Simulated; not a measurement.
## Single-point calculation of Eu (part 2 of 2)

Eu (P6₃/mmc, 4 atoms in the cell); DFT PBE, scalar-relativistic, plane waves, PAW, spin-polarised; cutoff 420 eV, 10×10×4 k-mesh, Gaussian smearing of 0.05 eV, collinear spins.

Geometry of the input (Å; fractional positions):
```
3.9244  -0.0000  0.0000
-1.9622  3.3987  0.0000
0.0000  0.0000  12.5838
Eu 0.3333  0.6667  0.1250
Eu 0.6667  0.3333  0.3750
Eu 0.3333  0.6667  0.6250
Eu 0.6667  0.3333  0.8750
```

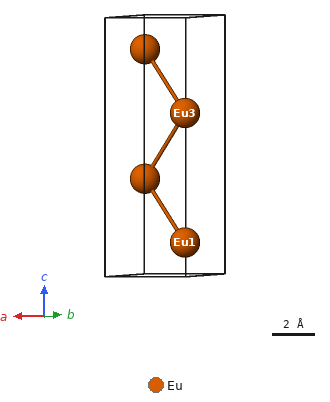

Fig. 1: The structure as given in the input (ball-and-stick view of the cell of the calculation, seen at an oblique angle; atoms are numbered from 1 in the order of the input).

### Output, continued
```
  k-point 0 ↑: bands = ["-32.4487", "-32.4311", "-32.4311", "-32.4134", "-11.4623", "-11.2354", "-11.2354", "-11.0688", "-11.0688", "-11.0356", "-11.0356", "-11.0356", "-11.0356", "-11.0023", "-11.0023", "-10.9949", "4.6944", "5.9503", "5.9503", "7.3048", "8.5221", "8.5221", "8.5621", "8.5784", "8.6132", "8.6184", "8.6184", "8.6184", "8.6184", "8.6400", "8.6400", "8.6432", "8.6432", "8.6482", "8.6482", "8.6524", "8.6811", "8.6811", "8.7186", "8.7186", "8.7434", "8.7434", "8.7434", "8.7434", "8.7568", "8.7598", "8.7598", "8.7628", "9.7950", "10.0873", "10.0873", "10.8401", "10.8401", "10.8401", "10.8401", "10.9017", "10.9017", "11.0318"]
  k-point 1 ↑: bands = ["-32.4474", "-32.4378", "-32.4243", "-32.4147", "-11.4455", "-11.3238", "-11.1451", "-11.0662", "-11.0662", "-11.0483", "-11.0483", "-11.0229", "-11.0229", "-11.0137", "-11.0048", "-11.0048", "4.7835", "5.4464", "6.4816", "7.2169", "8.5216", "8.5320", "8.5550", "8.5862", "8.5874", "8.6151", "8.6151", "8.6220", "8.6285", "8.6285", "8.6289", "8.6289", "8.6544", "8.6598", "8.6665", "8.6665", "8.6682", "8.6682", "8.7214", "8.7214", "8.7325", "8.7325", "8.7540", "8.7540", "8.7570", "8.7587", "8.7610", "8.7626", "9.7630", "9.8557", "10.3957", "10.7631", "10.7631", "10.8513", "10.8513", "10.9440", "10.9968", "10.9968"]
  k-point 2 ↑: bands = ["-32.4435", "-32.4435", "-32.4186", "-32.4186", "-11.3972", "-11.3972", "-11.0669", "-11.0669", "-11.0591", "-11.0591", "-11.0591", "-11.0591", "-11.0121", "-11.0121", "-11.0121", "-11.0121", "5.0424", "5.0424", "6.9362", "6.9362", "8.5435", "8.5435", "8.5437", "8.5437", "8.6036", "8.6036", "8.6187", "8.6187", "8.6187", "8.6187", "8.6452", "8.6452", "8.6452", "8.6452", "8.6620", "8.6620", "8.6945", "8.6945", "8.6945", "8.6945", "8.7493", "8.7493", "8.7493", "8.7493", "8.7577", "8.7577", "8.7619", "8.7619", "9.7495", "9.7495", "10.7086", "10.7086", "10.7760", "10.7760", "10.7760", "10.7760", "11.1969", "11.1969"]
  k-point 41 ↓: bands = ["-29.2523", "-29.2523", "-29.2482", "-29.2482", "-8.9814", "-8.9814", "-8.9803", "-8.9803", "-8.9062", "-8.9062", "-8.8052", "-8.8052", "-8.7163", "-8.7163", "-8.6771", "-8.6771", "9.3717", "9.3717", "9.5063", "9.5063", "9.8500", "9.8500", "10.0478", "10.0478", "10.8427", "10.8427", "10.9858", "10.9858", "12.1032", "12.1032", "12.9499", "12.9499", "13.0393", "13.0393", "13.1055", "13.1055", "13.2713", "13.2713", "13.2985", "13.2985", "13.4017", "13.4017", "13.4229", "13.4229", "13.4537", "13.4537", "13.4792", "13.4792", "13.4854", "13.4854", "13.4905", "13.4905", "13.5073", "13.5073", "13.5280", "13.5280", "13.7079", "13.7079"]
Bands: 59, of which v1, the nominal top of the filled ones, is band 34 counted from 1 (33 counted from 0)
Initial density: handed on by an earlier stage of this run
Starting moments: Σ|m| = 28 μB on 4 of 4 sites; this step starts from the density that it was given
iter 1 solved again at ethr=4.04e-7 eV; its pass at ethr=3.10e-3 eV (dr2=2.74e-4 eV) is discarded
SCF iter   1: F=—  HF=-35065.974511 eV  |F-HF|=—  |Δ(HF+E_count)|=         —  Δρ=3.14e-6 (↑2.72e-6 ↓3.14e-6)  dr2=4.69e-8  dr2_m=6.64e-9  M=30.168 μB ∫|m|=30.168 μB  β_m=0.30  ethr=4.04e-7  ⟨swp⟩=4.2  Hψ=33964  notcnv=0
eigensolver tolerance schedule: the retry pair's looser diagonalisation over-reported the residual by 5849.50 of it (diagonalisation noise at 3.20 of the residual, at the tolerance the schedule requests for it); recorded, not acted on — ethr = c·dr2/N_el stays at c = 1.0e-1
preconditioner: auto → Kerker (q_TF=auto, 2.347 Å⁻¹)  [metal: Δε(μ)=0.006 eV  Ē_g=11.155 eV  σ=0.050 eV  W_gap=0.07  n_scr=38 (ndim 8)  ℏωp=22.2 eV  f_vac=0.000  D(μ)=6.95/eV (n_scr^D=64)]
spin=Collinear: Kerker preconditioning applied to the charge; magnetization (m = ρ↑ − ρ↓) channel mixes plain (no charge-response kernel on spin).
SCF iter   2: F=—  HF=-35065.974510 eV  |F-HF|=—  |Δ(HF+E_count)|=   9.04e-7  Δρ=7.59e-6 (↑7.59e-6 ↓2.87e-6)  dr2=9.21e-8  dr2_m=2.97e-8  M=30.168 μB ∫|m|=30.168 μB  β_m=0.30  ethr=6.90e-11  ⟨swp⟩=10.0  Hψ=27030  notcnv=0
SCF iter   3: F=-35065.974510 eV  HF=-35065.974510 eV  |F-HF|=2.67e-8  |Δ(HF+E_count)|=   2.02e-9  Δρ=2.63e-6 (↑2.59e-6 ↓2.63e-6)  dr2=2.81e-8  dr2_m=6.76e-9  M=30.168 μB ∫|m|=30.168 μB  ethr=6.90e-11  ⟨swp⟩=2.2  Hψ=13066  notcnv=0
SCF 2 converged in 3 iterations: F = -35065.974510 eV  dr2 = 2.81e-8
SCF converged after 24 iterations (21 of them on 58 bands)
Magnetization: 30.1679 μB (49.0840 up, 18.9160 down)
Absolute magnetization: 30.1679 μB (∫|ρ↑−ρ↓|, with the PAW one-centre terms)
Spin contamination: 0.0162 ħ² per cell (⟨S²⟩ above its minimum at these occupations)
Per-site moments (μB) at R_I (Å): [(7.180390421601519, 1.5992423365856512), (7.18039042160152, 1.5992423365856512), (7.180390421601518, 1.5992423365856512), (7.18039042160152, 1.5992423365856512)]
Free energy (F): -35065.974510 eV
Harris-Foulkes:  -35065.974510 eV  (|F-HF|=2.67e-8)
Internal energy: -35065.965819 eV  (E = F + TS)
E sigma→0 (E₀):  -35065.970164 eV
Entropy (-TS):   -0.008691 eV (-2.173 meV/atom)
Fermi energy:    9.101186 eV
--- Per-component energies (eV) ---
  E_band       = -181.172265
  E_kinetic    = 1404.517417
  E_local      = -8591.750347  (includes V_loc(G=0)·N_el)
  E_nonlocal   = 1889.650695
  E_hartree    = 3405.741116
  E_xc         = -707.648239
  E_vxc        = -809.672065  (∫ρ·V_xc dr)
  E_paw        = -25549.242186  (= ΣΔE_a)
  E_vpaw       = -885.409688  (= ΣTr[D̂ρ^β])
  E_aug_tail   = -0.000000  (compensation charges beyond the density's cutoff)
  E_ewald      = -6917.234275
  E_smearing   = -0.008691  (= −TS)
  E_closure    = -0.000000  (closes the sum)
  Σ components = -35065.974510   (vs F -35065.974510, Δ=0.00e0)
--- Forces (eV/Å), atoms counted from 1 ---
  atom   1  Eu    -0.00000000    -0.00000000     0.00000000
  atom   2  Eu     0.00000000     0.00000000    -0.00000000
  atom   3  Eu    -0.00000000    -0.00000000     0.00000000
  atom   4  Eu     0.00000000     0.00000000    -0.00000000
  max |Σ_I F_I| component: 9.25e-18 eV/Å
--- Stress (GPa, compression-positive) ---
       -0.000174       0.000000      -0.000000
        0.000000      -0.000174       0.000000
       -0.000000       0.000000       0.069292
  P = ⅓ Tr σ = 0.0230 GPa (0.230 kbar)
--- Band table (eV; the first three rows and the last of 84) ---
  k-point 0 ↑: bands = ["-32.4487", "-32.4310", "-32.4310", "-32.4134", "-11.4623", "-11.2354", "-11.2354", "-11.0688", "-11.0688", "-11.0356", "-11.0356", "-11.0356", "-11.0356", "-11.0023", "-11.0023", "-10.9949", "4.6945", "5.9503", "5.9503", "7.3048", "8.5221", "8.5221", "8.5621", "8.5785", "8.6133", "8.6184", "8.6184", "8.6184", "8.6184", "8.6400", "8.6400", "8.6432", "8.6432", "8.6482", "8.6482", "8.6524", "8.6812", "8.6812", "8.7187", "8.7187", "8.7435", "8.7435", "8.7435", "8.7435", "8.7569", "8.7599", "8.7599", "8.7629", "9.7950", "10.0873", "10.0873", "10.8401", "10.8401", "10.8401", "10.8401", "10.9017", "10.9017", "11.0318", "11.4515"]
  k-point 1 ↑: bands = ["-32.4473", "-32.4378", "-32.4243", "-32.4147", "-11.4455", "-11.3238", "-11.1451", "-11.0662", "-11.0662", "-11.0483", "-11.0483", "-11.0229", "-11.0229", "-11.0137", "-11.0048", "-11.0048", "4.7835", "5.4464", "6.4816", "7.2169", "8.5216", "8.5320", "8.5550", "8.5863", "8.5875", "8.6152", "8.6152", "8.6220", "8.6286", "8.6286", "8.6289", "8.6289", "8.6545", "8.6598", "8.6666", "8.6666", "8.6682", "8.6682", "8.7215", "8.7215", "8.7325", "8.7325", "8.7540", "8.7540", "8.7571", "8.7587", "8.7610", "8.7627", "9.7631", "9.8557", "10.3957", "10.7632", "10.7632", "10.8513", "10.8513", "10.9440", "10.9968", "10.9968", "11.3764"]
  k-point 2 ↑: bands = ["-32.4435", "-32.4435", "-32.4186", "-32.4186", "-11.3972", "-11.3972", "-11.0669", "-11.0669", "-11.0591", "-11.0591", "-11.0591", "-11.0591", "-11.0121", "-11.0121", "-11.0121", "-11.0121", "5.0424", "5.0424", "6.9362", "6.9362", "8.5436", "8.5436", "8.5437", "8.5437", "8.6036", "8.6036", "8.6187", "8.6187", "8.6187", "8.6187", "8.6453", "8.6453", "8.6453", "8.6453", "8.6620", "8.6620", "8.6945", "8.6945", "8.6945", "8.6945", "8.7493", "8.7493", "8.7493", "8.7493", "8.7578", "8.7578", "8.7620", "8.7620", "9.7495", "9.7495", "10.7086", "10.7086", "10.7760", "10.7760", "10.7760", "10.7760", "11.1969", "11.1969", "11.1969"]
  k-point 41 ↓: bands = ["-29.2523", "-29.2523", "-29.2482", "-29.2482", "-8.9814", "-8.9814", "-8.9803", "-8.9803", "-8.9062", "-8.9062", "-8.8052", "-8.8052", "-8.7163", "-8.7163", "-8.6771", "-8.6771", "9.3717", "9.3717", "9.5063", "9.5063", "9.8500", "9.8500", "10.0478", "10.0478", "10.8427", "10.8427", "10.9858", "10.9858", "12.1031", "12.1031", "12.9499", "12.9499", "13.0393", "13.0393", "13.1055", "13.1055", "13.2713", "13.2713", "13.2985", "13.2985", "13.4017", "13.4017", "13.4230", "13.4230", "13.4537", "13.4537", "13.4792", "13.4792", "13.4854", "13.4854", "13.4905", "13.4905", "13.5073", "13.5073", "13.5281", "13.5281", "13.7079", "13.7079", "14.4393"]
--- Löwdin populations: 4 sites ---
  site symbol       q [e]    m [muB]
     0     Eu     16.9747     7.5272
     1     Eu     16.9747     7.5272
     2     Eu     16.9747     7.5272
     3     Eu     16.9747     7.5272
  spilling = 0.001489 (of n_electrons = 68.000000)
```

### File populations.tsv
```
# site	symbol	l	j	q_up	q_dn
# orbitals = lowdin
# n_electrons = 68.000000
# spilling = 0.001489
# projection_atom_Eu: [Kr 4d10] 4f7 5s2 5p6 5d0 6s2
0	Eu	0_5S	-	0.966325	0.968211
0	Eu	0_6S	-	0.397213	0.350587
0	Eu	1_5P	-	2.983730	2.963712
0	Eu	2_5D	-	1.058740	0.438374
0	Eu	3_4F	-	6.844954	0.002842
1	Eu	0_5S	-	0.966325	0.968211
1	Eu	0_6S	-	0.397213	0.350587
1	Eu	1_5P	-	2.983730	2.963712
1	Eu	2_5D	-	1.058740	0.438374
1	Eu	3_4F	-	6.844954	0.002842
2	Eu	0_5S	-	0.966325	0.968211
2	Eu	0_6S	-	0.397213	0.350587
2	Eu	1_5P	-	2.983730	2.963712
2	Eu	2_5D	-	1.058740	0.438374
2	Eu	3_4F	-	6.844954	0.002842
3	Eu	0_5S	-	0.966325	0.968211
3	Eu	0_6S	-	0.397213	0.350587
3	Eu	1_5P	-	2.983730	2.963712
3	Eu	2_5D	-	1.058740	0.438374
3	Eu	3_4F	-	6.844954	0.002842
```

### Results in brief

```tsv
quantity	value
outcome	converged
space group (tolerance 0.01 Å)	P6₃/mmc (194)
electrons treated	68
free energy	−35065.9745 eV
Fermi energy	9.101 eV
gap on the k-point mesh	none (metallic)
net moment of the cell	30.17 μB
integrated absolute moment	30.17 μB
pressure	0.02 GPa
largest force (length of the vector)	under 0.001 eV/Å
hardware	2 threads of Intel Xeon (Granite Rapids), 32 GiB of memory available, shared host
wall time	41 s (CPU time 75 s)
peak memory	0.83 GiB
```
